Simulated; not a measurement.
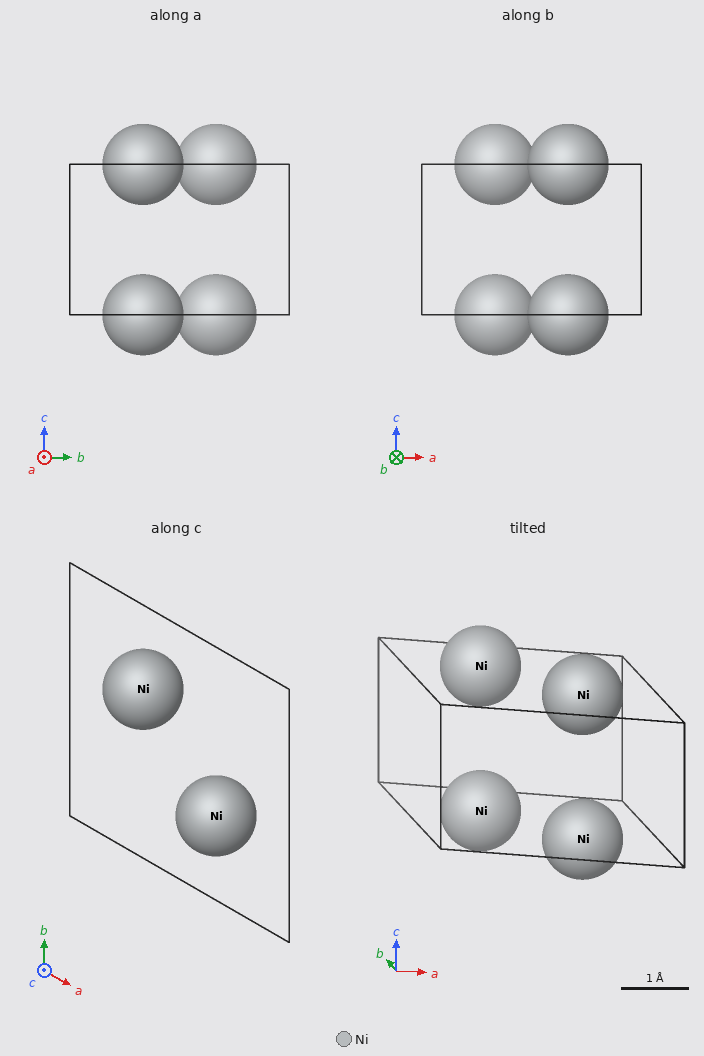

The image is a spheres-only drawing of a crystal, viewed along the a axis, along the b axis, along the c axis and slightly off an axis. The wireframe shows the conventional unit cell.

Lattice parameters: a = 3.825 Å, b = 3.825 Å, c = 2.271 Å, α = 90.00°, β = 90.00°, γ = 120.00°. Put a along x and b in the xy plane.

Q: Convert the drawing into a POSCAR file.

A:
```
Ni
1.0
     3.825    0.000    0.000
    -1.912    3.312    0.000
     0.000    0.000    2.271
Ni
2
Direct
  0.3333 0.6667 0.0000
  0.6667 0.3333 0.0000
```

It goes back to a textbook structure type filled with this element (whether it is the usual form wasn't checked). Relaxation method: DFT PBEsol, scalar-relativistic, plane waves, PAW.

The PBEsol cell relaxation behind this (2 atoms in its input) took 1.8 min of wall time on one thread (processor not recorded). The program was a development build.
